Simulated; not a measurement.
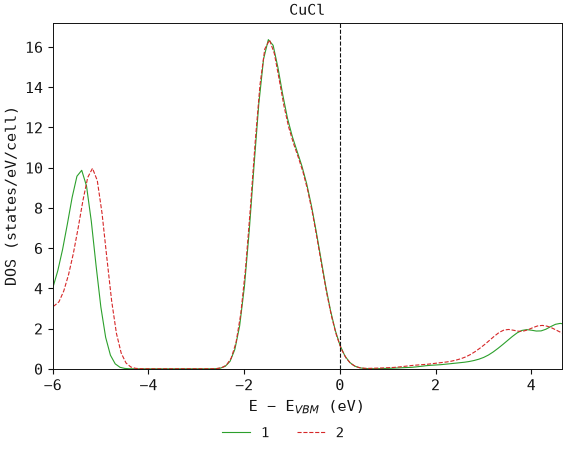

Total densities of states of wurtzite CuCl, space group P6_3mc, 4 atoms in the cell, relaxed with r2SCAN (a = 3.763 Å, c = 6.269 Å (hexagonal axes)), by two methods on the same cell. The DOS curves are built from the levels of the k mesh with Gaussians 0.55 eV wide, which also blur the band edges; ripples of that width can come from the mesh. Each is counted from its own valence-band top.

### Which curve is which? The methods: PBE, r2SCAN.

1 is r2SCAN; 2 is PBE. r2SCAN gives a gap of 1.01 eV and PBE gives a gap of 0.64 eV.

Settings. r2SCAN: built-in PAW set, no spin polarisation, no spin-orbit coupling, 12×12×4 k mesh, 500 eV cutoff, fixed occupations. PBE: built-in PAW set, no spin polarisation, no spin-orbit coupling, 12×12×4 k mesh, 420 eV cutoff, Fermi-Dirac smearing of 0.02 eV.

Gaps are the smallest over all k points computed. LDA, GGA and most meta-GGA functionals understate gaps. The usual form of CuCl is zincblende. r2SCAN: the PAW data sets were made with another functional.

Wall times with 4 atoms in the input: PBE single point, 9.4 s; r2SCAN single point, 17 s. They ran on 4 threads of Intel Xeon at 2.5 GHz (Skylake/Cascade Lake). Each time covers all that its run computed. The hosts were shared, so the times are rough. The program was a development build.
